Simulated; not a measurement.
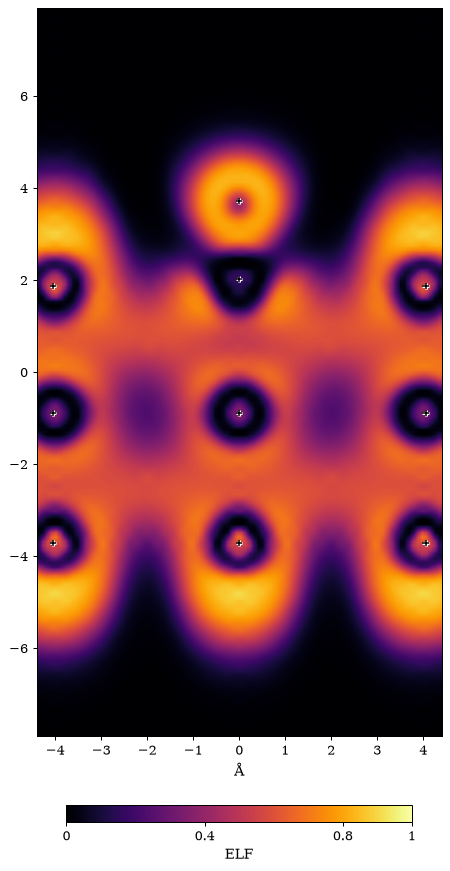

The electron localisation function on a plane through atoms (crosses mark nuclei in the plane).

Computed with DFT PBE, scalar-relativistic, plane waves, PAW.

Candidates:
A. Al$_{20}$F (slab), a = 8.10 Å, b = 5.73 Å, c = 17.73 Å, α = 90.00°, β = 90.00°, γ = 90.00°. Computed without spin polarisation.
B. Zr$_{4}$Se$_{8}$NO (slab), a = 7.60 Å, b = 7.60 Å, c = 14.90 Å, α = 90.00°, β = 90.00°, γ = 120.00°. Spin-polarised.

Q: Which system is this?

A: Candidate A: Al$_{20}$F on the (010) plane of the calculation cell, a cut from vacuum to vacuum, which holds Al and F. Al–F (1.69 Å): the ELF peaks at about 0.80 in the valence shell of F, 0.7 Å from its nucleus, and is about 0.75 at the midpoint.

Cost: of two timed runs behind this (PBE relaxation), the shorter took 2 min of wall time and the longer 3.2 min, on 2 to 4 threads of Intel Xeon Platinum 8488C (Sapphire Rapids). Shared hosts; development build.
